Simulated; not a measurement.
HfSiO₄

```cif
data_structure
_symmetry_space_group_name_H-M 'P 1'
_symmetry_Int_Tables_number 1
_cell_length_a 4.6007
_cell_length_b 5.0918
_cell_length_c 5.2947
_cell_angle_alpha 90.000
_cell_angle_beta 92.347
_cell_angle_gamma 90.000
_cell_volume 123.93
loop_
_atom_site_label
_atom_site_type_symbol
_atom_site_fract_x
_atom_site_fract_y
_atom_site_fract_z
_atom_site_occupancy
Hf1 Hf 0.77608 0.77802 0.08939 1
Si1 Si 0.69666 0.25516 0.41437 1
Si2 Si 0.30334 0.75516 0.58563 1
Hf2 Hf 0.22392 0.27802 0.91061 1
O1 O 0.04692 0.67766 0.37311 1
O2 O 0.93608 0.15102 0.16061 1
O3 O 0.50057 0.46776 0.62397 1
O4 O 0.45985 0.94439 0.82869 1
O5 O 0.49943 0.96776 0.37603 1
O6 O 0.54015 0.44439 0.17131 1
O7 O 0.06392 0.65102 0.83939 1
O8 O 0.95308 0.17766 0.62689 1
```

Space group P2₁; a cell that goes back to a database of computed crystals (as listed there, or changed since), not necessarily the ambient phase; started from the polar orthorhombic host prototype, which need not be the ambient phase.

These are results of DFT, r2SCAN, plane waves, PAW, not measurements.

The density is the valence pseudo-density of a PAW calculation; it isn't the true density close to the nuclei.

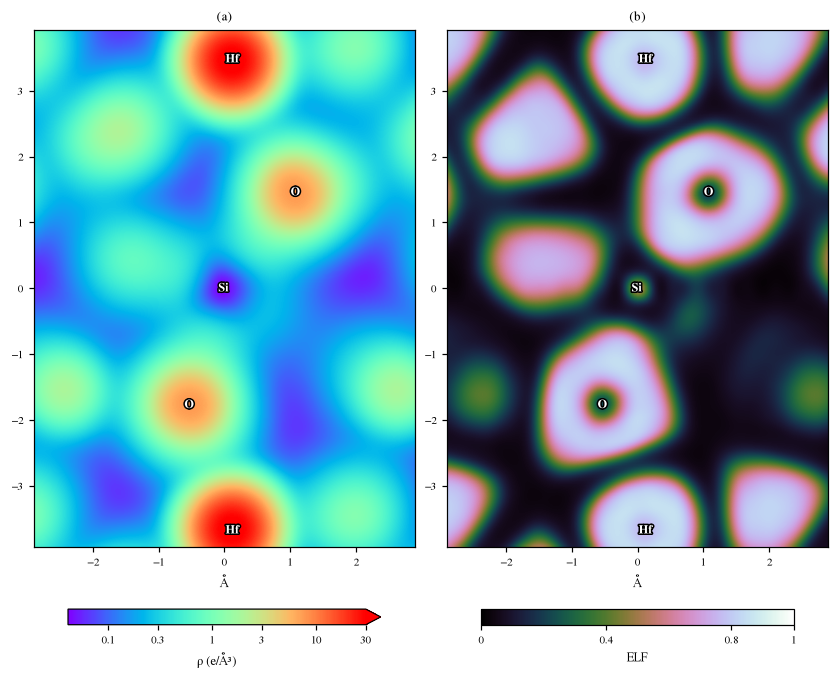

Figure 1. (a) valence charge density (pseudo); (b) ELF on the (101) plane of the conventional cell.

Interpret the plot.

- Atoms in the plane: Hf, Si and O.
- Atoms just off the plane (Si, 0.8 Å away, Hf, 0.8 Å away and O, 0.6 Å away) can leave unmarked features too.
- Si–O (1.82 Å): the density is about 0.84 e/Å³ at the midpoint; the ELF peaks at about 0.85 between the atoms.
- Hf–O (2.24 Å): ρ is about 0.5 e/Å³ halfway; the ELF peaks at about 0.85 in the valence shell of O, 0.6 Å from its nucleus, and drops to about 0.15 between the two atoms (no localised pair shows between them).
- Between the atoms the lowest density in this plane is 0.05 e/Å³.
- The features right at Hf lie inside the PAW spheres, where the map follows smoothed inner orbitals and isn't to be read closely.

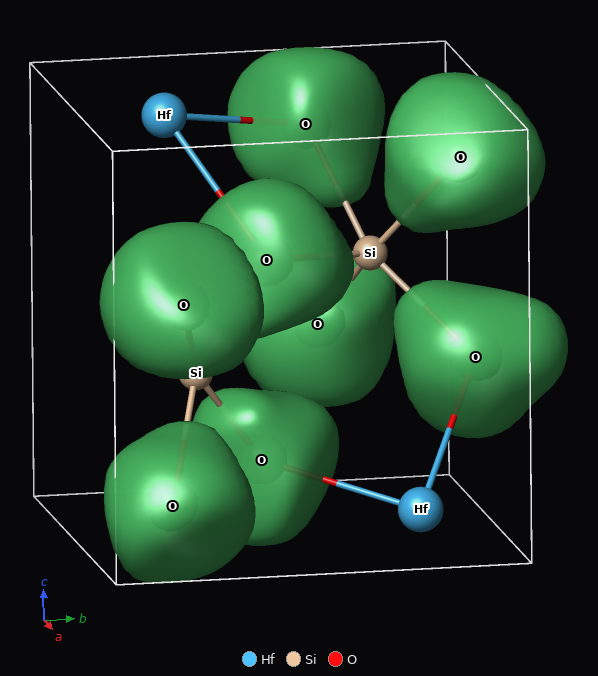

Figure 2. Isosurface of the electron localisation function at 0.6 (green), seen slightly off an axis. Core shells and regions of very low density are left out. Sticks mark near contacts.

What do the ELF domains correspond to?

The surface consists of eight regions on O in which the atom's valence shell and bonds are merged, counted in one cell of 12 atoms. Regions shared between cells count once.


Si–O (1.64 Å): the ELF peaks at about 0.85 between the atoms. Hf–O (1.98 Å): the ELF peaks at about 0.80 in the valence shell of O, 0.6 Å from its nucleus, and drops to about 0.20 between the two atoms: no shared electron pair shows on this line.

Does the calculation give a band gap?

It is gapped, with a Kohn–Sham gap of 4.2 eV on the k-point mesh, an upper bound to the gap of this method.

Run time: the r2SCAN single point behind this (12 atoms in its input) needed 6.9 s on one NVIDIA H100 GPU, with 2 threads of AMD EPYC 7R13 (Zen 3). The machine was shared, and the program was a development build.
